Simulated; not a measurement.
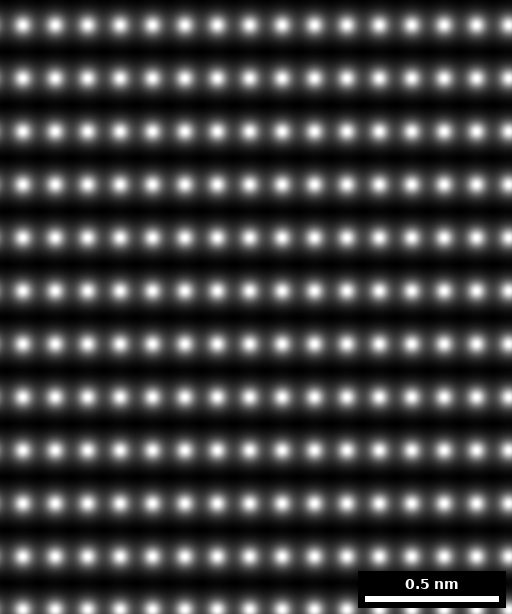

Projected-potential map of Ni (P6_3/mmc, No. 194) along [210]. Computed as the sum of neutral-atom potentials (tabulated electron scattering factors, B = 0.8 Å²) projected along the beam and smoothed by 0.25 Å; brighter is more positive. The display is stretched by a gamma of 0.7; percentages refer to the linear signal. Structure: coordinates from a relaxation with the program, DFT, PBEsol, plane waves (420 eV) with PAW, scalar-relativistic; the starting structure was generated, so it need not be a known form of this composition.

**What can be read from this image?**

The columns repeat on a rectangular net of 1.22 × 2.01 Å (plane group p2mm). All columns are alike (Ni). The shortest distance between visible columns is 1.22 Å in projection. Along the beam the structure repeats every 4.24 Å (by the cell; the image doesn't show it).

Run time: the PBEsol relaxation behind this (2 atoms in its input) needed 35 s of wall time on 2 threads (processor not recorded). The program was a development build.
